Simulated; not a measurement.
**Band-structure calculation of CdSe**

CdSe (2 atoms in the cell), computed with DFT, PBEsol, all-electron LAPW, scalar-relativistic, no spin polarisation.

Its volume is 0.94 times that of the source entry. It belongs to a series of runs on one base structure; here: volume scaled by 0.94, LAPW.

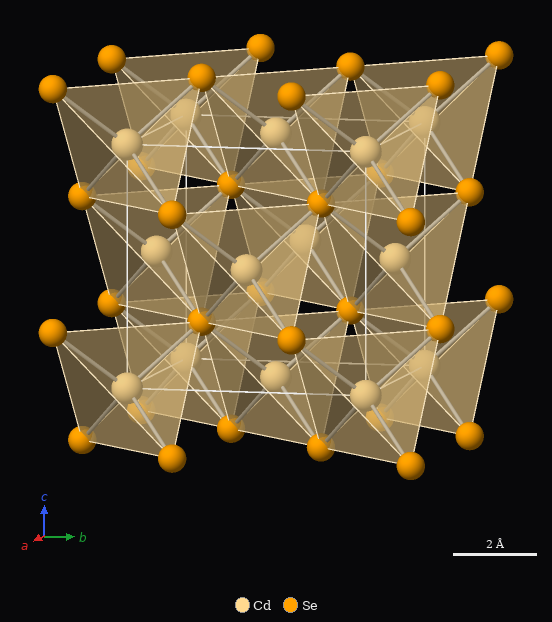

Figure 1. The structure (polyhedral view of the cell 4 times as large as that of the calculation, set on its symmetry axes, seen slightly off an axis; polyhedra are completed across the faces of the cell). An atom can appear more than once, as a periodic image.

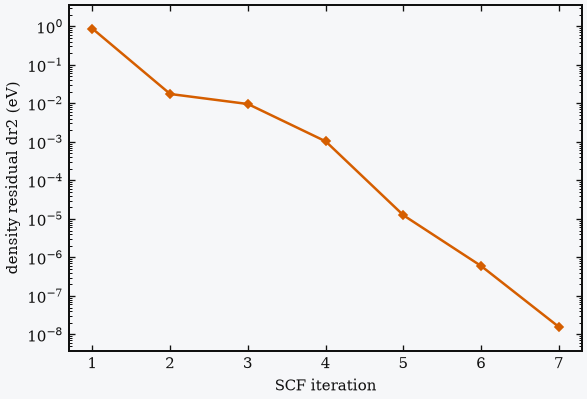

Figure 2. Convergence of the self-consistent field: density residual dr2 against the SCF iteration. The residual falls at every step.

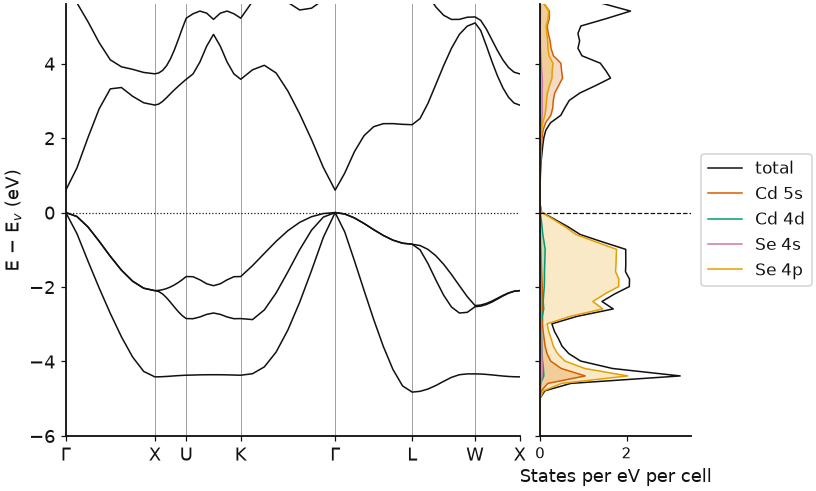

Figure 3. Band structure along Γ–X–U–K–Γ–L–W–X and density of states (projected on atomic shells), with energies from the valence-band top. There is a gap of 0.60 eV on this path, direct, at Γ.

The input that produced these results follows, with the program's output.

### Input file
```yaml
crystal:
  lattice:
    - [0.0, 2.9788817218, 2.9788817218]
    - [2.9788817218, 0.0, 2.9788817218]
    - [2.9788817218, 2.9788817218, 0.0]
  atoms:
    - { symbol: Cd, position: [0.0, 0.0, 0.0] }
    - { symbol: Se, position: [0.25, 0.25, 0.25] }
kpoints:
  mp_grid: { grid: [11, 11, 11] }
  band_path:
    path:
      - [0.0, 0.0, 0.0]
      - [-0.5, -0.5, 0.0]
      - [-0.375, -0.375, 0.25]
      - [-0.375, 0.0, 0.375]
      - [0.0, 0.0, 0.0]
      - [0.0, 0.0, 0.5]
      - [-0.5, -0.25, 0.25]
      - [-0.5, -0.5, 0.0]
    npoints: 8
scf:
  occupations: { method: fermi_dirac, width: 0.08 }
hamiltonian:
  xc: pbesol
  pseudopotentials: { kind: all_electron, lapw: { basis_error: 0.001 } }
output:
  forces: true
  stress: true
  eigenvalues: true
  populations: true
  dos: { projected: true, de: 0.2, e_range: [-14, 8] }
```

Launch command:
```bash
dft run input.yaml --threads 1 --pin off --max-ram 2048MiB --backend cpu --events-out ev --progress --plain --runs-dir out
```

### The program's output
```
Cd: projections on atomic orbitals take those of the free atom 1s2 2s2 2p6 3s2 3p6 3d10 4s2 4p6 4d10 5s2, of charge +0.00 (hamiltonian.pseudopotentials.projection_atoms)
Se: projections on atomic orbitals take those of the free atom 1s2 2s2 2p6 3s2 3p6 3d10 4s2 4p4, of charge +0.00 (hamiltonian.pseudopotentials.projection_atoms)
LAPW: plane waves up to 8.687 Å⁻¹, error target 1.0e-3 eV per atom; small_component_spin mean_spin; Se in spheres of 1.242 Å, 24 of its electrons in bands, Dirac shells []; Cd in spheres of 1.338 Å, 20 of its electrons in bands, Dirac shells [] (how accurate: hamiltonian.pseudopotentials.lapw.basis_error, Limitations)
Engine: dft, aarch64-unknown-linux-gnu
Pseudopotentials: kind: all_electron
Pseudopotential: Cd, LAPW, valence charge 20, lapw/all_electron/scalar/gaussian/Cd, Koelling and Harmon's equation, gaussian nucleus
Pseudopotential: Se, LAPW, valence charge 24, lapw/all_electron/scalar/gaussian/Se, Koelling and Harmon's equation, gaussian nucleus
Functional definition: PBEsol
  exchange = pbesol_x
  correlation = pbesol_c
Crystal: 2 atoms, lattice volume = 52.868 Å³
Basis set: ecut = 287.5362293945246 eV, 561 PW (Γ), exchange–correlation at level 2
Bands: 27, of which v1, the nominal top of the filled ones, is band 22 counted from 1 (21 counted from 0)
Symmetry: 24 space group operations
Space group: F-43m (ITA 216), of the structure as read, at distance tolerance 3.8e-5 Å
k-points: 56 of 1331 (time reversal used)
Non-local potential: Cd, projectors of the file, none
Non-local potential: Se, projectors of the file, none
Initial density: superposition of atomic densities (chi_scale 0.1, normalization cell, long waves kept (reshape's long-wave potential 0.00 eV rms))
Initial wavefunctions: plane waves of lowest kinetic energy (no species holds an atomic orbital)
Functional: x = pbesol(κ = 0.804, μ = 0.12345679012345678), c = pbesol(β = 0.046)
iter 1 solved again at ethr=1.98e-3 eV; its pass at ethr=1.00e-1 eV (dr2=8.69e-1 eV) is discarded
SCF iter   1: F=—  HF=-218247.337676 eV  |F-HF|=—  |Δ(HF+E_count)|=         —  Δρ=2.88e-2  dr2=8.71e-1  ethr=1.98e-3  ⟨swp⟩=2.0  Hψ=9590  notcnv=0
preconditioner: auto → none  [insulator: Δε(μ)=1.017 eV  Ē_g=12.700 eV  σ=0.080 eV  W_gap=0.99  n_scr=14 (ndim 8)  ℏωp=21.7 eV  f_vac=0.204  D(μ)=0.00/eV (n_scr^D=0)  ε∞_Penn≈3.9]
iter 2 solved again at ethr=3.97e-5 eV; its pass at ethr=1.98e-3 eV (dr2=1.75e-2 eV) is discarded
SCF iter   2: F=—  HF=-218247.017732 eV  |F-HF|=—  |Δ(HF+E_count)|=   3.20e-1  Δρ=7.20e-3  dr2=1.75e-2  ethr=3.97e-5  ⟨swp⟩=2.0  Hψ=7704  notcnv=0
SCF iter   3: F=—  HF=-218246.982092 eV  |F-HF|=—  |Δ(HF+E_count)|=   3.56e-2  Δρ=4.31e-3  dr2=9.61e-3  ethr=3.97e-5  ⟨swp⟩=3.0  Hψ=4666  notcnv=0
SCF iter   4: F=—  HF=-218246.980222 eV  |F-HF|=—  |Δ(HF+E_count)|=   1.87e-3  Δρ=1.43e-3  dr2=1.03e-3  ethr=2.18e-5  ⟨swp⟩=2.0  Hψ=4313  notcnv=0
SCF iter   5: F=—  HF=-218246.980109 eV  |F-HF|=—  |Δ(HF+E_count)|=   1.13e-4  Δρ=1.92e-4  dr2=1.24e-5  ethr=2.34e-6  ⟨swp⟩=2.0  Hψ=4313  notcnv=0
SCF iter   6: F=—  HF=-218246.980110 eV  |F-HF|=—  |Δ(HF+E_count)|=   1.20e-6  Δρ=3.92e-5  dr2=5.97e-7  ethr=2.81e-8  ⟨swp⟩=2.0  Hψ=4314  notcnv=0
SCF iter   7: F=-218246.980111 eV  HF=-218246.980111 eV  |F-HF|=3.37e-8  |Δ(HF+E_count)|=   9.51e-7  Δρ=6.45e-6  dr2=1.56e-8  ethr=1.36e-9  ⟨swp⟩=3.0  Hψ=4517  notcnv=0
SCF 1 converged in 7 iterations: F = -218246.980111 eV  dr2 = 1.56e-8
NSCF: frozen V_eff on 57 k-points
SCF converged after 7 iterations
Free energy (F): -218246.980111 eV
Harris-Foulkes:  -218246.980111 eV  (|F-HF|=3.37e-8)
Internal energy: -218246.979999 eV  (E = F + TS)
E sigma→0 (E₀):  -218246.980055 eV
Entropy (-TS):   -0.000112 eV (-0.056 meV/atom)
Fermi energy:    9.424540 eV
--- Per-component energies (eV) ---
  E_band       = -2060.634562
  E_kinetic    = 227034.736529
  E_xc         = -6489.358909
  E_electrostatic = -438792.357618  (all electrons and nuclei)
  E_smearing   = -0.000112  (= −TS)
  E_closure    = 0.000000  (closes the sum)
  E_atoms      = -218240.837515  (free atoms, spherical and without spin; not in F)
  Σ components = -218246.980111   (vs F -218246.980111, Δ=0.00e0)
  Basis errors (estimates in eV, not in F): energy 4.4e-4 per atom: plane waves 4.0e-4 (2.4e-4 summed), levels above the bands 5.1e-54, relativity 3.9e-8, radial functions 3.8e-5, core shells 1.4e-6; eigenvalues (radial functions only) 1.3e-6; not estimated: angular momenta, meshes, grids; target (lapw.basis_error) 1.0e-3; muffin-tin radii Se 1.242 Å, Cd 1.338 Å
--- Forces (eV/Å), atoms counted from 1 ---
  atom   1  Cd    -0.00000000     0.00000000    -0.00000000
  atom   2  Se     0.00000000    -0.00000000     0.00000000
  max |Σ_I F_I| component: 2.78e-17 eV/Å
--- Stress (GPa, compression-positive) ---
        3.742896      -0.000000      -0.000000
       -0.000000       3.742896       0.000000
       -0.000000       0.000000       3.742896
  P = ⅓ Tr σ = 3.7429 GPa (37.429 kbar)
--- Band table (eV; the first three rows and the last of 56) ---
  k-point 0: bands = ["-197.7383", "-137.4031", "-137.4031", "-137.4031", "-92.6332", "-53.7350", "-53.7350", "-53.7350", "-37.8417", "-37.8417", "-37.8417", "-37.8373", "-37.8373", "-3.9836", "0.8665", "0.8665", "0.8665", "1.3197", "1.3197", "9.0132", "9.0132", "9.0132", "9.6138", "14.8729", "14.8729", "14.8729", "18.8616"]
  k-point 1: bands = ["-197.7383", "-137.4031", "-137.4031", "-137.4031", "-92.6332", "-53.7350", "-53.7350", "-53.7350", "-37.8417", "-37.8417", "-37.8417", "-37.8373", "-37.8373", "-3.9495", "0.8777", "0.8777", "0.8919", "1.3188", "1.3188", "8.1489", "8.9341", "8.9341", "10.3453", "14.7282", "14.9982", "14.9982", "19.3448"]
  k-point 2: bands = ["-197.7383", "-137.4031", "-137.4031", "-137.4031", "-92.6332", "-53.7351", "-53.7350", "-53.7350", "-37.8418", "-37.8417", "-37.8417", "-37.8373", "-37.8373", "-3.8572", "0.9065", "0.9065", "0.9779", "1.3185", "1.3185", "6.9968", "8.7346", "8.7346", "11.0469", "14.6740", "15.2720", "15.2720", "19.0976"]
  k-point 55: bands = ["-197.7383", "-137.4031", "-137.4031", "-137.4031", "-92.6332", "-53.7353", "-53.7352", "-53.7351", "-37.8419", "-37.8418", "-37.8417", "-37.8373", "-37.8373", "-3.4110", "1.0722", "1.1029", "1.2728", "1.3252", "1.8823", "4.6768", "6.3045", "6.7923", "13.7957", "14.3393", "15.6364", "16.6960", "19.5176"]
--- Löwdin populations: 2 sites ---
  site symbol       q [e]
     0     Cd     46.7601
     1     Se     35.0405
  spilling = 0.002431 (of n_electrons = 82.000000)
```

### File dos.tsv
```
# E-E_F[eV]	g_bin_mean(E)[states/eV]	N(E)
# format = dft-dos/2
# fermi_ev = 9.424540
# fermi_mp_grid = 11 11 11
# fermi_mp_shift = 0 0 0
# g_bin_mean(E): the states in a bin one row spacing wide, centred on E, divided by that spacing. States that the method places at a single energy (under output.dos.method: tetrahedron, those of a tetrahedron whose four corners have one energy) are counted whole in the row whose bin holds that energy (on the edge of two bins, in the lower row). The sum of g_bin_mean over a run of rows, times the row spacing, is the number of states from half a spacing under the first of them to half a spacing over the last (a plain sum, not the trapezoid rule).
-14.000000	0.000000e0	2.600000e1
-13.800000	0.000000e0	2.600000e1
-13.600000	0.000000e0	2.600000e1
-13.400000	2.166519e-1	2.600006e1
-13.200000	1.346592e0	2.614281e1
-13.000000	5.018603e0	2.661791e1
-12.800000	3.418153e0	2.800000e1
-12.600000	0.000000e0	2.800000e1
-12.400000	0.000000e0	2.800000e1
-12.200000	0.000000e0	2.800000e1
-12.000000	0.000000e0	2.800000e1
-11.800000	0.000000e0	2.800000e1
-11.600000	0.000000e0	2.800000e1
-11.400000	0.000000e0	2.800000e1
-11.200000	0.000000e0	2.800000e1
-11.000000	0.000000e0	2.800000e1
-10.800000	0.000000e0	2.800000e1
-10.600000	0.000000e0	2.800000e1
-10.400000	0.000000e0	2.800000e1
-10.200000	0.000000e0	2.800000e1
-10.000000	0.000000e0	2.800000e1
-9.800000	0.000000e0	2.800000e1
-9.600000	0.000000e0	2.800000e1
-9.400000	0.000000e0	2.800000e1
-9.200000	0.000000e0	2.800000e1
-9.000000	0.000000e0	2.800000e1
-8.800000	0.000000e0	2.800000e1
-8.600000	1.055279e0	2.800000e1
-8.400000	1.949878e1	3.005504e1
-8.200000	1.147597e1	3.284643e1
-8.000000	1.165901e1	3.650602e1
-7.800000	3.267178e0	3.699665e1
-7.600000	3.043781e0	3.784902e1
-7.400000	0.000000e0	3.800000e1
-7.200000	0.000000e0	3.800000e1
-7.000000	0.000000e0	3.800000e1
-6.800000	0.000000e0	3.800000e1
-6.600000	0.000000e0	3.800000e1
-6.400000	0.000000e0	3.800000e1
-6.200000	0.000000e0	3.800000e1
-6.000000	0.000000e0	3.800000e1
-5.800000	0.000000e0	3.800000e1
-5.600000	0.000000e0	3.800000e1
-5.400000	0.000000e0	3.800000e1
-5.200000	1.074148e-1	3.800000e1
-5.000000	7.096562e-1	3.807334e1
-4.800000	3.238336e0	3.830949e1
-4.600000	1.674966e0	3.901697e1
-4.400000	9.356923e-1	3.924629e1
-4.200000	6.633353e-1	3.940643e1
-4.000000	5.067788e-1	3.951852e1
-3.800000	4.240108e-1	3.961178e1
-3.600000	3.299581e-1	3.968776e1
-3.400000	2.718039e-1	3.974601e1
-3.200000	8.529036e-1	3.981342e1
-3.000000	1.690396e0	4.012117e1
-2.800000	1.430533e0	4.043263e1
-2.600000	1.719860e0	4.072555e1
-2.400000	2.062852e0	4.111702e1
-2.200000	2.067657e0	4.153241e1
-2.000000	1.974323e0	4.193625e1
-1.800000	1.981139e0	4.233033e1
-1.600000	1.979991e0	4.272404e1
-1.400000	1.979700e0	4.312302e1
-1.200000	1.441735e0	4.348438e1
-1.000000	9.247925e-1	4.370963e1
-0.800000	6.533078e-1	4.386546e1
-0.600000	3.472523e-1	4.396567e1
-0.400000	3.160379e-2	4.400000e1
-0.200000	0.000000e0	4.400000e1
0.000000	0.000000e0	4.400000e1
0.200000	7.879137e-5	4.400000e1
0.400000	1.660782e-3	4.400011e1
0.600000	5.983370e-3	4.400080e1
0.800000	1.308771e-2	4.400264e1
1.000000	2.636223e-2	4.400633e1
1.200000	4.386970e-2	4.401340e1
1.400000	6.173573e-2	4.402391e1
1.600000	8.582254e-2	4.403831e1
1.800000	1.305721e-1	4.405939e1
2.000000	2.402863e-1	4.409222e1
2.200000	4.767866e-1	4.416414e1
2.400000	5.714261e-1	4.427647e1
2.600000	6.731992e-1	4.439319e1
2.800000	9.188731e-1	4.455208e1
3.000000	1.285350e0	4.476522e1
3.200000	1.628315e0	4.507039e1
3.400000	1.518756e0	4.538762e1
3.600000	1.392038e0	4.568358e1
3.800000	9.669213e-1	4.591631e1
4.000000	8.749680e-1	4.609652e1
4.200000	9.131303e-1	4.627273e1
4.400000	8.743759e-1	4.645922e1
4.600000	9.429406e-1	4.662978e1
4.800000	1.535519e0	4.685289e1
5.000000	2.089843e0	4.724362e1
5.200000	1.458623e0	4.763573e1
5.400000	6.705598e-1	4.782168e1
5.600000	5.544338e-1	4.793552e1
5.800000	9.299657e-1	4.806214e1
6.000000	2.376604e0	4.837680e1
6.200000	2.783987e0	4.895082e1
6.400000	2.143563e0	4.943048e1
6.600000	1.617948e0	4.981023e1
6.800000	1.339994e0	5.009991e1
7.000000	1.296639e0	5.035641e1
7.200000	1.172218e0	5.062601e1
7.400000	9.758069e-1	5.082061e1
7.600000	1.025094e0	5.101840e1
7.800000	1.282575e0	5.124612e1
8.000000	1.181983e0	5.152057e1
```

### Summary

| quantity | value |
| --- | --- |
| outcome | converged |
| space group (tolerance 0.01 Å) | F-43m (216) |
| electrons in bands | 44 |
| free energy | −218246.9801 eV |
| Fermi energy | 9.425 eV |
| pressure | 3.74 GPa |
| electronic character | gap of 0.60 eV |
| largest force (length of the vector) | under 0.001 eV/Å |
| hardware | 1 thread of Arm Neoverse V2, 112 GiB of memory available, shared host |
| wall time | 33 s |
| peak memory | 0.36 GiB |
